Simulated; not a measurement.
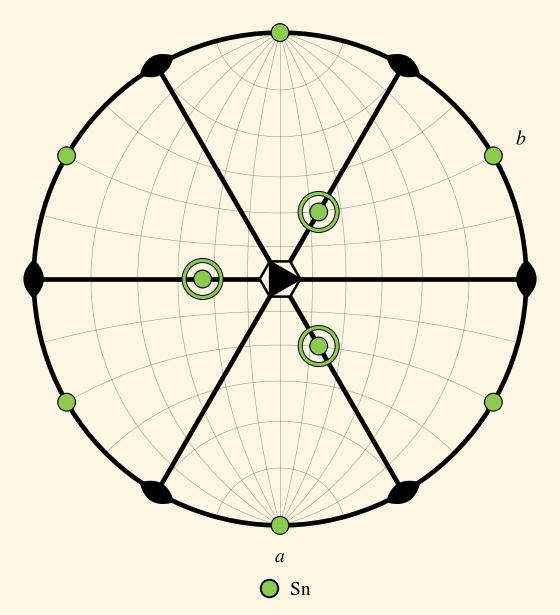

For Sn, the geometry relaxed with DFT, r2SCAN, plane waves (500 eV) with PAW, scalar-relativistic; the starting structure was generated, so it need not be a known form of this composition: directions from one tin atom at (1/3, 2/3, 1/4) to its bonded neighbours, in stereographic projection down c (filled: above the plane of the page or in it, open: below). All values are computed from the atomic coordinates in the standard setting (tolerance 0.002 Å).

Neighbours are counted up to 3.39 Å for Sn. The symmetry elements of the site are drawn in: heavy lines are mirror planes (a heavy rim: a mirror in the plane of the page); lens, triangle, square and hexagon are 2-, 3-, 4- and 6-fold axes, a lens in an open square is −4, a triangle in an open hexagon −6; thin dashed diameters join the ends of axes that lie in the page; a small open circle marks inversion.

```yaml
crystal:
  lattice:
    - [3.35728, 0.00000, 0.00000]
    - [-1.67864, 2.90749, 0.00000]
    - [0.00000, 0.00000, 11.12067]
  atoms:
    - { symbol: Sn, position: [0.00000, 0.00000, 0.00000] }
    - { symbol: Sn, position: [0.00000, 0.00000, 0.50000] }
    - { symbol: Sn, position: [0.33333, 0.66667, 0.25000] }
    - { symbol: Sn, position: [0.66667, 0.33333, 0.75000] }
```

**How many neighbours are there, and at what angles?**

12: 6 Sn at 3.36 Å, 6 Sn at 3.39 Å. Angles between bonds: 59° (6×), 60° (18×), 90° (12×), 110° (3×), 120° (18×), 147° (6×), 180° (3×).

**What is the site's symmetry in the crystal?**

Point group -6m2 (D3h), order 12: one −6 axis, three twofold axes, four mirror planes. In No. 194, P6₃/mmc this is Wyckoff position 2c.

Time and hardware: the r2SCAN relaxation behind this (4 atoms in its input) took 81 s (wall time) on one thread of Intel Xeon Platinum 8259CL (Skylake/Cascade Lake). The command was `dft run input.yaml --threads 1 --pin off --max-ram 3584MiB --backend cpu --events-out ev --progress --plain --runs-dir out`. The host was shared with other jobs. The program was a development build.
